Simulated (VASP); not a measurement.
System: SnO.

```
CELL_PARAMETERS angstrom
3.13193 0.00000 0.00000
0.00000 3.13193 0.00000
0.00000 0.00000 3.13193
ATOMIC_POSITIONS crystal
Sn 0.00000 0.00000 0.00000
O 0.50000 0.50000 0.50000
```

Space group Pm-3m; a generated structure, not necessarily the stable one; computed pressure about −5 GPa in this cell.

Computed with Kohn-Sham DFT of a periodic cell, PBEsol, VASP PAW PBE potentials, recommended (VASP 6.6.1).

> What can the converged valence pseudo-density and electron localisation function tell about the bonding?

Sn–O (2.71 Å): the density is about 0.2 e/Å³ at the midpoint; the ELF is about 0.15 at the midpoint: no shared electron pair shows on this line.

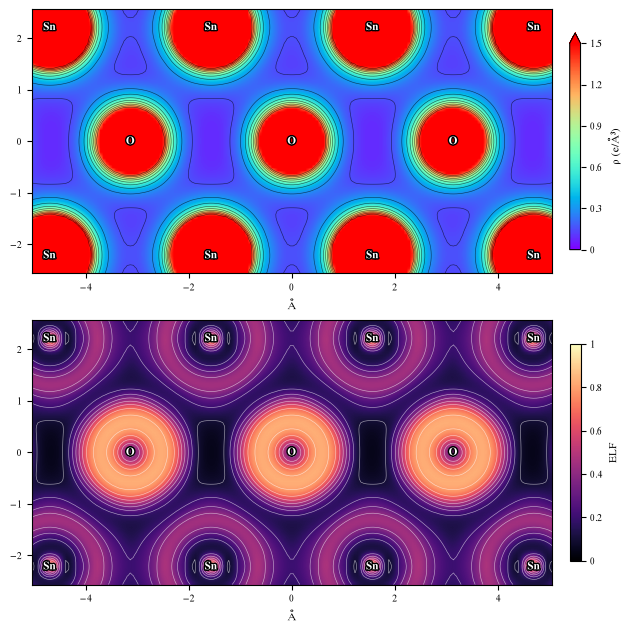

Computed valence pseudo-density and electron localisation function on the (110) plane of the conventional cell, in this order. 

Core electrons are frozen (PAW), and the valence fields are smoothed inside the atomic spheres.

Time and hardware: the VASP run behind this (2 atoms in its input) took 9.3 s of wall time on one MPI rank of Intel Xeon 6975P-C (Granite Rapids). Command: `mpirun -np 1 vasp_std > vasp.out`. The host was shared, so the time is rough.
